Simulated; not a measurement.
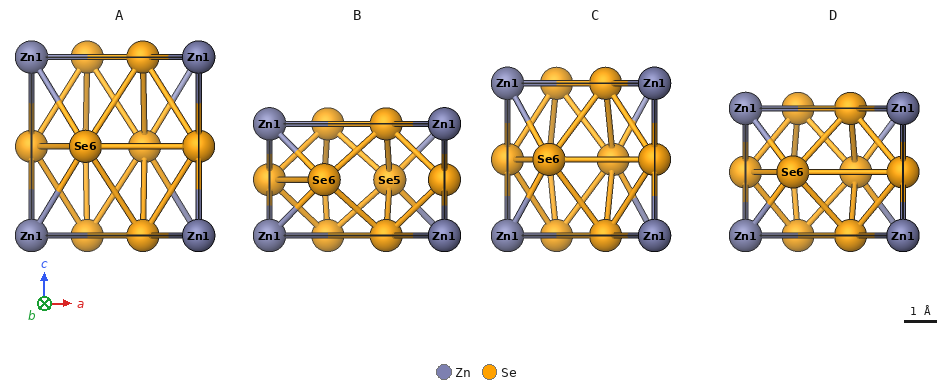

4 geometries from one relaxation of solid ZnSe5 (a generated structure, set up in P-62m) (coarse preliminary run), in shuffled order. Style: ball-and-stick. Shown: the cell of the calculation, along the b axis.

Level of theory: DFT PBE, scalar-relativistic, plane waves, PAW. Settings: plane-wave cutoff 420 eV; k-point mesh 3 × 3 × 4; occupations gaussian; smearing width 0.1 eV; no spin polarisation; cell and atoms relaxed; force threshold 0.04 eV/Å; at most 70 steps.

Put them in the order of the run, from the start to the converged end.

Answer. A, C, D, B. They are steps 0, 3, 7, 14, at +874 meV per atom, +270 meV per atom, +131 meV per atom relative to the last. The largest moves relative to the cell, 0.068 Å, are those of Se atoms. Zn stays in place. The volume changes by −31.4 %, with a = b 6.204 → 6.495 Å (+4.7 %), c 5.736 → 3.589 Å (−37.4 %). Some distances before and after: Se–Zn 3.499 → 2.710 Å, Se–Se 3.555 → 2.866 Å, Se–Se 3.638 → 3.871 Å, Se–Zn 3.582 → 3.750 Å. The space group stays P-62m (No. 189). The energy falls by 874 meV per atom in 12 accepted moves (14 points after the start). Largest force component: 0.3 eV/Å at the start, 0.037 eV/Å at the end. The pressure goes from −10.01 to −0.03 GPa. The line search rejected the trial step at point 12 of the run, counted from 0. At 1 point the geometry stayed and the basis and grid were re-selected for the new cell (energy shift of 0.4 meV per atom at most each time). Cost: 2.9 min on 1 thread of Intel(R) Xeon(R) Platinum 8259CL CPU @ 2.50GHz (Skylake/Cascade Lake), with other jobs on the host, peak memory 0.51 GiB.
